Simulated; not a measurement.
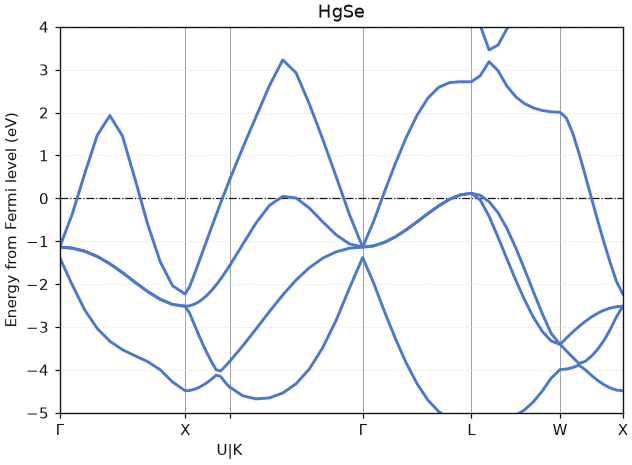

Band structure. Energies are counted from the Fermi level.

What lattice type does the k path imply?

Answer. A face-centred cubic lattice: the path Γ–X–U|K–Γ–L–W–X runs through the special points of its Brillouin zone.

Calculation on rocksalt HgSe, space group Fm-3m (No. 225), 2 atoms in the primitive cell, relaxed with r2SCAN; cubic a = 5.739 Å.

Method: PBE, built-in PAW set, no spin polarisation, no spin-orbit coupling, 8×8×8 k mesh, 420 eV cutoff, Fermi-Dirac smearing of 0.02 eV.

Is there a gap at the Fermi level?

Answer. A metal: bands cross the Fermi level along this path.

Spin-orbit coupling is left out, which matters for Hg and Se. The usual form of HgSe is zincblende. Bands are joined in order of energy, so crossings between the computed points show as kinks or gaps.

Timing: the PBE band structure behind this (2 atoms in its input) took 3.3 s of wall time on 2 threads of Arm Neoverse N1. The host was shared with other jobs. The program was a development build.
